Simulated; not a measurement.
# Ir: geometry relaxation (part 1 of 2)

Ir (P6₃/mmc, 4 atoms in the cell), computed with DFT PBE, scalar-relativistic, plane waves, PAW, no spin polarisation.

The structure was built on a prototype by a generator; it need not be a known phase. It belongs to a series of runs on one base structure; here: stacking ABAC. Figures and captions count atoms from 1; the log counts them from 0 in places.

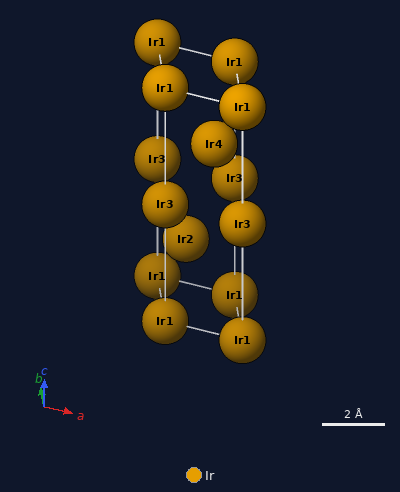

The starting structure (spheres-only view of the cell of the calculation, seen at an oblique angle; atoms are numbered from 1 in the order of the input).

### Key numbers

| quantity | value |
| --- | --- |
| outcome | converged |
| space group (tolerance 0.01 Å) | P6₃/mmc (194) |
| electrons treated | 68 |
| free energy | −47741.1146 eV |
| Fermi energy | 25.022 eV |
| gap on the k-point mesh | none (metallic) |
| pressure | 0.01 GPa |
| final volume | 58.09 Å³ |
| largest force (length of the vector) at the end | under 0.001 eV/Å |
| final cell | a = 2.740 Å, b = 2.740 Å, c = 8.938 Å, α = 90.00°, β = 90.00°, γ = 120.00° |
| hardware | 1 thread of Intel Xeon (Sapphire Rapids), 128 GiB of memory available, shared host |
| wall time | 39 s |
| peak memory | 0.5 GiB |

### Notes

Spin–orbit coupling is left out, which matters for Ir.

### The input
```yaml
crystal:
  lattice:
    - [2.7480528853, 0.0, 0.0]
    - [-1.3740264427, 2.3798836096, 0.0]
    - [0.0, 0.0, 8.9067998385]
  atoms:
    - { symbol: Ir, position: [0.0, 0.0, 0.0] }
    - { symbol: Ir, position: [0.3333333333, 0.6666666667, 0.25] }
    - { symbol: Ir, position: [0.0, 0.0, 0.5] }
    - { symbol: Ir, position: [0.6666666667, 0.3333333333, 0.75] }
basis:
  ecutwfc: 420
kpoints:
  mp_grid: { grid: [18, 18, 5] }
hamiltonian:
  xc: pbe
scf:
  occupations: { method: gaussian, width: 0.1 }
output:
  forces: true
  stress: true
  eigenvalues: true
  populations: true
relax:
  adjacent_minimum: "off"
  f_tol: 0.01
  max_steps: 45
  cell: { stress_tol: 0.05 }
```

Run as:
```bash
dft run input.yaml --threads 1 --pin off --max-ram 2560MiB --backend cpu --events-out ev --progress --plain --runs-dir out
```

### The program's output
```
Engine: dft, x86_64-unknown-linux-gnu
Pseudopotentials: kind: paw
Pseudopotential: Ir, paw, valence charge 17, recommended cutoff 420 eV (normal), Ir.paw
Functional definition: PBE
  parameter kappa = 0.804
  parameter beta = 0.06672455060314922
  exchange = pbe_x(kappa = kappa, mu = beta*pi^2/3)
  correlation = pbe_c(beta = beta)
Crystal: 4 atoms, lattice volume = 58.251 Å³
Basis set: ecut = 420 eV, 1151 PW (Γ), exchange–correlation on 40×40×120 points (8 copies of the dense FFT grid, shifted against one another)
Bands: 41, of which v1, the nominal top of the filled ones, is band 34 counted from 1 (33 counted from 0)
Symmetry: 24 space group operations
Space group: P63/mmc (ITA 194), of the structure as read, at distance tolerance 3.9e-5 Å
k-points: 111 of 1620
Non-local potential: Ir, projectors of the file, l = 0: 3, l = 1: 2, l = 2: 2, l = 3: 1
PAW form: soft (Blöchl's): semilocal exchange-correlation on the pseudo side does not see the compensation charge
PAW one-centre angular grid: Ir, 590 points (default); XC on 64 Gauss nodes
Initial density: superposition of atomic densities (neutral atoms: chi_scale 0, normalization atom), corrected by the library's trained network
Initial wavefunctions: pseudopotential atomic-orbital guess
Functional: x = pbe(κ = 0.804, μ = 0.2195149727645171), c = pbe(β = 0.06672455060314922)
SCF iter   1: F=—  HF=-47741.103989 eV  |F-HF|=—  |Δ(HF+E_count)|=         —  Δρ=7.13e-3  dr2=8.82e-3  ethr=1.77e-3  ⟨swp⟩=5.6  Hψ=15007  notcnv=0  defer=7
preconditioner: auto → Kerker (q_TF=auto, 2.800 Å⁻¹)  [metal: Δε(μ)=0.019 eV  Ē_g=6.936 eV  σ=0.100 eV  W_gap=0.10  n_scr=24 (ndim 8)  ℏωp=29.2 eV  f_vac=0.000  D(μ)=3.13/eV (n_scr^D=38)]
SCF iter   2: F=—  HF=-47741.109975 eV  |F-HF|=—  |Δ(HF+E_count)|=   5.99e-3  Δρ=4.05e-3  dr2=2.99e-3  ethr=1.30e-5  ⟨swp⟩=2.0  Hψ=7085  notcnv=0  defer=9
SCF iter   3: F=—  HF=-47741.111920 eV  |F-HF|=—  |Δ(HF+E_count)|=   1.94e-3  Δρ=3.75e-4  dr2=5.01e-5  ethr=4.40e-6  ⟨swp⟩=2.0  Hψ=6398  notcnv=0  defer=9
SCF iter   4: F=—  HF=-47741.111896 eV  |F-HF|=—  |Δ(HF+E_count)|=   2.46e-5  Δρ=7.98e-5  dr2=4.55e-6  ethr=7.36e-8  ⟨swp⟩=2.4  Hψ=6986  notcnv=0  defer=9
SCF iter   5: F=—  HF=-47741.111896 eV  |F-HF|=—  |Δ(HF+E_count)|=   5.19e-8  Δρ=2.24e-5  dr2=3.75e-7  ethr=6.69e-9  ⟨swp⟩=2.3  Hψ=6463  notcnv=0  defer=9
SCF iter   6: F=-47741.111896 eV  HF=-47741.111896 eV  |F-HF|=6.90e-9  |Δ(HF+E_count)|=   2.75e-8  Δρ=3.99e-6  dr2=1.17e-8  ethr=1.47e-10  ⟨swp⟩=6.0  Hψ=15633  notcnv=0
SCF 1 converged in 6 iterations: F = -47741.111896 eV  dr2 = 1.17e-8
  greatest PAW one-centre occupation: 1.000 electrons in one spin orbital (limit 2), on the Ir atom at site 3 (counted from 0), in its partial waves of l = 0
relax step   1: F+E_penalty+E_count = -47741.11189564 eV  Δ(F+E_penalty+E_count) = +0.000e0 eV  max|allowed force component| = 6.245e-17 eV/Å  Δτ_max = 0.0000 Å  P = -0.899 GPa  Ω = 58.251 Å³  (6 SCF iters, dr2 threshold 1.00e-7 eV, accepted)
Crystal: 4 atoms, lattice volume = 57.754 Å³
Initial density: handed on by an earlier stage of this run
Initial wavefunctions: those handed on with the density
iter 1 solved again at ethr=8.72e-7 eV; its pass at ethr=3.10e-3 eV (dr2=5.93e-4 eV) is discarded
SCF iter   1: F=—  HF=-47741.109383 eV  |F-HF|=—  |Δ(HF+E_count)|=         —  Δρ=1.41e-3  dr2=4.45e-4  ethr=8.72e-7  ⟨swp⟩=2.0  Hψ=22586  notcnv=0
preconditioner: auto → Kerker (q_TF=auto, 2.804 Å⁻¹)  [metal: Δε(μ)=0.019 eV  Ē_g=7.002 eV  σ=0.100 eV  W_gap=0.11  n_scr=26 (ndim 8)  ℏωp=29.3 eV  f_vac=0.000  D(μ)=3.40/eV (n_scr^D=38)]
SCF iter   2: F=—  HF=-47741.109335 eV  |F-HF|=—  |Δ(HF+E_count)|=   4.83e-5  Δρ=8.05e-4  dr2=1.73e-4  ethr=6.55e-7  ⟨swp⟩=1.0  Hψ=4551  notcnv=0
SCF iter   3: F=—  HF=-47741.109265 eV  |F-HF|=—  |Δ(HF+E_count)|=   6.97e-5  Δρ=8.84e-5  dr2=3.29e-6  ethr=2.55e-7  ⟨swp⟩=2.3  Hψ=6460  notcnv=0
iter 4 did not close the SCF: its close was put off for the readings that it lacked (scf_convergence_deferred on its scf_iter line)
SCF iter   4: F=-47741.109265 eV  HF=-47741.109265 eV  |F-HF|=1.63e-8  |Δ(HF+E_count)|=   5.60e-7  Δρ=1.30e-5  dr2=6.05e-8  ethr=4.83e-9  ⟨swp⟩=2.5  Hψ=7781  notcnv=0
iter 5 did not close the SCF: its close was put off for the readings that it lacked (scf_convergence_deferred on its scf_iter line)
SCF iter   5: F=-47741.109265 eV  HF=-47741.109265 eV  |F-HF|=1.43e-9  |Δ(HF+E_count)|=   1.45e-9  Δρ=2.01e-6  dr2=2.77e-9  ethr=8.90e-11  ⟨swp⟩=2.2  Hψ=6503  notcnv=0
SCF iter   6: F=-47741.109265 eV  HF=-47741.109265 eV  |F-HF|=2.04e-10  |Δ(HF+E_count)|=  4.37e-11  Δρ=4.41e-7  dr2=2.66e-10  ethr=4.07e-12  ⟨swp⟩=1.0  Hψ=11279  notcnv=0
SCF 2 converged in 6 iterations: F = -47741.109265 eV  dr2 = 2.66e-10
relax step   2: F+E_penalty+E_count = -47741.10926452 eV  Δ(F+E_penalty+E_count) = +2.631e-3 eV  max|allowed force component| = 9.252e-17 eV/Å  Δτ_max = 0.0000 Å  P = +2.081 GPa  Ω = 57.754 Å³  energy of the carried Pulay correction = +2.412e-4 eV  (6 SCF iters, dr2 threshold 4.00e-7 eV, rejected (line search))
Crystal: 4 atoms, lattice volume = 58.104 Å³
iter 1 solved again at ethr=2.14e-7 eV; its pass at ethr=3.10e-3 eV (dr2=1.45e-4 eV) is discarded
SCF iter   1: F=—  HF=-47741.114747 eV  |F-HF|=—  |Δ(HF+E_count)|=         —  Δρ=8.00e-4  dr2=1.52e-4  ethr=2.14e-7  ⟨swp⟩=2.0  Hψ=22987  notcnv=0
preconditioner: auto → Kerker (q_TF=auto, 2.801 Å⁻¹)  [metal: Δε(μ)=0.010 eV  Ē_g=6.950 eV  σ=0.100 eV  W_gap=0.05  n_scr=24 (ndim 8)  ℏωp=29.2 eV  f_vac=0.000  D(μ)=3.28/eV (n_scr^D=38)]
SCF iter   2: F=—  HF=-47741.114732 eV  |F-HF|=—  |Δ(HF+E_count)|=   1.56e-5  Δρ=4.58e-4  dr2=5.77e-5  ethr=2.14e-7  ⟨swp⟩=1.0  Hψ=4551  notcnv=0
SCF iter   3: F=—  HF=-47741.114684 eV  |F-HF|=—  |Δ(HF+E_count)|=   4.74e-5  Δρ=5.08e-5  dr2=1.12e-6  ethr=8.48e-8  ⟨swp⟩=2.4  Hψ=6413  notcnv=0
SCF iter   4: F=—  HF=-47741.114682 eV  |F-HF|=—  |Δ(HF+E_count)|=   2.36e-6  Δρ=7.75e-6  dr2=2.11e-8  ethr=1.65e-9  ⟨swp⟩=2.4  Hψ=7523  notcnv=0
SCF iter   5: F=—  HF=-47741.114682 eV  |F-HF|=—  |Δ(HF+E_count)|=  4.87e-10  Δρ=1.19e-6  dr2=9.13e-10  ethr=3.10e-11  ⟨swp⟩=2.1  Hψ=6421  notcnv=0
SCF iter   6: F=—  HF=-47741.114682 eV  |F-HF|=—  |Δ(HF+E_count)|=  7.28e-12  Δρ=2.34e-7  dr2=7.35e-11  ethr=1.34e-12  ⟨swp⟩=2.1  Hψ=6457  notcnv=0
SCF iter   7: F=-47741.114682 eV  HF=-47741.114682 eV  |F-HF|=7.28e-12  |Δ(HF+E_count)|=    0.00e0  Δρ=6.15e-8  dr2=3.97e-12  ethr=1.00e-12  ⟨swp⟩=4.0  Hψ=14080  notcnv=0
SCF 3 converged in 7 iterations: F = -47741.114682 eV  dr2 = 3.97e-12
relax step   3: F+E_penalty+E_count = -47741.11468194 eV  Δ(F+E_penalty+E_count) = -2.786e-3 eV  max|allowed force component| = 2.776e-17 eV/Å  Δτ_max = 0.0000 Å  P = -0.059 GPa  Ω = 58.104 Å³  energy of the carried Pulay correction = +6.975e-5 eV  (7 SCF iters, accepted)
Crystal: 4 atoms, lattice volume = 58.093 Å³
iter 1 solved again at ethr=5.23e-11 eV; its pass at ethr=3.10e-3 eV (dr2=3.55e-8 eV) is discarded
SCF iter   1: F=—  HF=-47741.114728 eV  |F-HF|=—  |Δ(HF+E_count)|=         —  Δρ=1.10e-5  dr2=3.69e-8  ethr=5.23e-11  ⟨swp⟩=3.0  Hψ=20970  notcnv=0
preconditioner: auto → Kerker (q_TF=auto, 2.801 Å⁻¹)  [metal: Δε(μ)=0.003 eV  Ē_g=6.953 eV  σ=0.100 eV  W_gap=0.02  n_scr=24 (ndim 8)  ℏωp=29.2 eV  f_vac=0.000  D(μ)=3.28/eV (n_scr^D=38)]
iter 2 did not close the SCF: its close was put off for the readings that it lacked (scf_convergence_deferred on its scf_iter line)
SCF iter   2: F=-47741.114690 eV  HF=-47741.114690 eV  |F-HF|=3.89e-9  |Δ(HF+E_count)|=   3.88e-5  Δρ=6.39e-6  dr2=1.23e-8  ethr=5.23e-11  ⟨swp⟩=2.4  Hψ=6620  notcnv=0
iter 3 did not close the SCF: its close was put off for the readings that it lacked (scf_convergence_deferred on its scf_iter line)
SCF iter   3: F=-47741.114690 eV  HF=-47741.114690 eV  |F-HF|=2.91e-11  |Δ(HF+E_count)|=   1.08e-9  Δρ=7.71e-7  dr2=1.85e-10  ethr=1.82e-11  ⟨swp⟩=2.0  Hψ=6516  notcnv=0
iter 4 did not close the SCF: its close was put off for the readings that it lacked (scf_convergence_deferred on its scf_iter line)
SCF iter   4: F=-47741.114690 eV  HF=-47741.114690 eV  |F-HF|=2.18e-11  |Δ(HF+E_count)|=    0.00e0  Δρ=1.71e-7  dr2=1.45e-11  ethr=1.00e-12  ⟨swp⟩=1.0  Hψ=4554  notcnv=0
iter 5 did not close the SCF: its close was put off for the readings that it lacked (scf_convergence_deferred on its scf_iter line)
SCF iter   5: F=-47741.114690 eV  HF=-47741.114690 eV  |F-HF|=7.28e-12  |Δ(HF+E_count)|=  7.28e-12  Δρ=3.53e-8  dr2=4.51e-13  ethr=1.00e-12  ⟨swp⟩=1.0  Hψ=4551  notcnv=0
SCF iter   6: F=-47741.114690 eV  HF=-47741.114690 eV  |F-HF|=7.28e-12  |Δ(HF+E_count)|=  2.18e-11  Δρ=6.69e-9  dr2=1.98e-14  ethr=1.00e-12  ⟨swp⟩=1.0  Hψ=9546  notcnv=0
SCF 4 converged in 6 iterations: F = -47741.114690 eV  dr2 = 1.98e-14
relax step   4: F+E_penalty+E_count = -47741.11468955 eV  Δ(F+E_penalty+E_count) = -7.615e-6 eV  max|allowed force component| = 1.850e-17 eV/Å  Δτ_max = 0.0000 Å  P = +0.006 GPa  Ω = 58.093 Å³  energy of the carried Pulay correction = +7.520e-5 eV  (6 SCF iters, dr2 threshold 1.26e-8 eV, accepted)
Initial wavefunctions: pseudopotential atomic-orbital guess (no wavefunctions were taken with the density)
iter 1 solved again at ethr=2.74e-8 eV; its pass at ethr=3.10e-3 eV (dr2=1.86e-5 eV) is discarded
SCF iter   1: F=—  HF=-47741.114641 eV  |F-HF|=—  |Δ(HF+E_count)|=         —  Δρ=1.70e-5  dr2=2.64e-8  ethr=2.74e-8  ⟨swp⟩=3.5  Hψ=26305  notcnv=0
SCF iter   2: F=—  HF=-47741.114605 eV  |F-HF|=—  |Δ(HF+E_count)|=   3.63e-5  Δρ=8.45e-6  dr2=5.90e-9  ethr=3.88e-11  ⟨swp⟩=2.3  Hψ=8001  notcnv=0
SCF iter   3: F=—  HF=-47741.114605 eV  |F-HF|=—  |Δ(HF+E_count)|=   2.64e-9  Δρ=8.74e-7  dr2=1.10e-10  ethr=8.68e-12  ⟨swp⟩=2.2  Hψ=7985  notcnv=0
iter 4 did not close the SCF: its close was put off for the readings that it lacked (scf_convergence_deferred on its scf_iter line)
SCF iter   4: F=-47741.114605 eV  HF=-47741.114605 eV  |F-HF|=1.46e-11  |Δ(HF+E_count)|=  6.55e-11  Δρ=8.52e-8  dr2=2.52e-12  ethr=1.00e-12  ⟨swp⟩=1.0  Hψ=4551  notcnv=0
iter 5 did not close the SCF: its close was put off for the readings that it lacked (scf_convergence_deferred on its scf_iter line)
SCF iter   5: F=-47741.114605 eV  HF=-47741.114605 eV  |F-HF|=2.18e-11  |Δ(HF+E_count)|=  7.28e-12  Δρ=1.89e-8  dr2=1.29e-13  ethr=1.00e-12  ⟨swp⟩=1.0  Hψ=4551  notcnv=0
iter 6 did not close the SCF: its close was put off for the readings that it lacked (scf_convergence_deferred on its scf_iter line)
SCF iter   6: F=-47741.114605 eV  HF=-47741.114605 eV  |F-HF|=1.46e-11  |Δ(HF+E_count)|=  7.28e-12  Δρ=2.75e-9  dr2=2.52e-15  ethr=1.00e-12  ⟨swp⟩=1.0  Hψ=4551  notcnv=0
iter 7 did not close the SCF: its close was put off for the readings that it lacked (scf_convergence_deferred on its scf_iter line)
SCF iter   7: F=-47741.114605 eV  HF=-47741.114605 eV  |F-HF|=7.28e-12  |Δ(HF+E_count)|=  7.28e-12  Δρ=5.85e-10  dr2=1.12e-16  ethr=1.00e-12  ⟨swp⟩=1.0  Hψ=4551  notcnv=0
SCF iter   8: F=-47741.114605 eV  HF=-47741.114605 eV  |F-HF|=1.46e-11  |Δ(HF+E_count)|=  1.46e-11  Δρ=1.56e-10  dr2=1.12e-17  ethr=1.00e-12  ⟨swp⟩=1.0  Hψ=9546  notcnv=0
SCF 5 converged in 8 iterations: F = -47741.114605 eV  dr2 = 1.12e-17
relax step   5: F+E_penalty+E_count = -47741.11460468 eV  Δ(F+E_penalty+E_count) = +8.487e-5 eV  max|allowed force component| = 3.469e-17 eV/Å  Δτ_max = 0.0000 Å  P = +0.008 GPa  Ω = 58.093 Å³  stress off target by 9.98e-3 GPa  SCF on the basis re-selected at this cell (its energy is not comparable with the rows above)  (8 SCF iters)
```

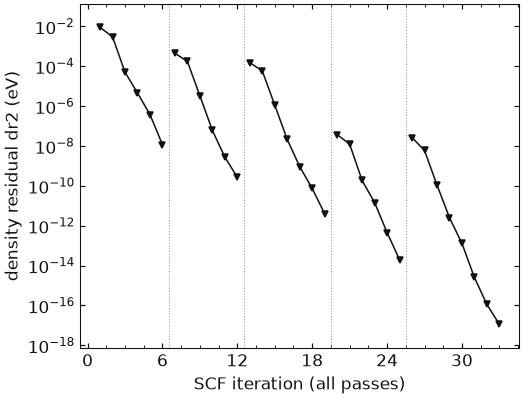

Convergence of the self-consistent field: density residual dr2 against the SCF iteration. The dotted lines part the SCF passes of the relaxation: geometry steps, rejected trials and re-solves on a re-selected basis. The 5 passes take 6 to 8 iterations each, 33 in all.
